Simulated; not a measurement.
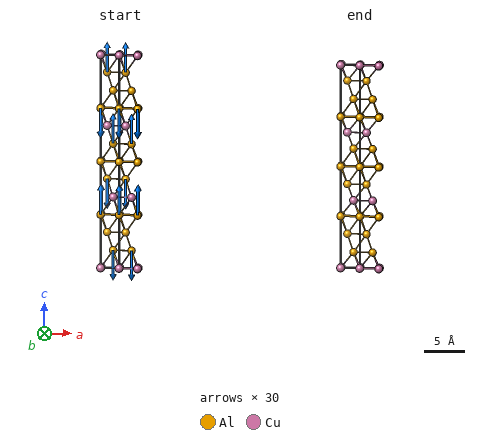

The structure of crystalline Al3Cu (a generated structure, set up in R-3m) (coarse preliminary run) before (left) and after (right) a relaxation, at one scale. The blue arrows give the displacements (the part carried along by the change of the cell is left out), 30 times their true length.

A ball-and-stick model of the conventional cell (3 times the calculation's cell), repeated 2 × 1 × 1 with one cell outlined, seen from a free direction. Lengths and directions refer to the drawn axes.

Level of theory: DFT PBE, scalar-relativistic, plane waves, PAW. Set-up: plane-wave cutoff 420 eV; k-point mesh 6 × 6 × 6; occupations gaussian; smearing width 0.1 eV; no spin polarisation; cell and atoms relaxed; force threshold 0.04 eV/Å; at most 70 steps.

Summarise the run.

Answer. The largest moves relative to the cell, 0.13 Å, are those of Al atoms. Cu stays in place. The volume changes by +1.8 %, with a = b 2.763 → 2.856 Å (+3.4 %), c 27.068 → 25.767 Å (−4.8 %). Among the contacts that change: Al–Cu 2.763 → 2.606 Å, Al–Al 2.763 → 2.856 Å, Cu–Cu 2.763 → 2.856 Å, Al–Al 2.763 → 2.811 Å. The space group stays R-3m (No. 166). After 3 accepted moves (4 points after the start) the energy has fallen by 51.2 meV per atom. The largest force component goes from 0.83 to 0.0052 eV/Å. The pressure goes from 1.73 to 0.03 GPa. At 1 point the geometry stayed and the basis and grid were re-selected for the new cell (energy shift of 0.4 meV per atom at most each time).

Time and hardware: the PBE cell relaxation behind this (4 atoms in its input) needed 7.7 s on one thread of Intel Xeon Platinum 8488C (Sapphire Rapids), with a peak memory of 0.42 GiB. Command: `dft run input.yaml --threads 1 --pin off --max-ram 2560MiB --backend cpu --events-out ev --progress --plain --runs-dir out`. The host was shared, so the time is rough. The program was a development build.
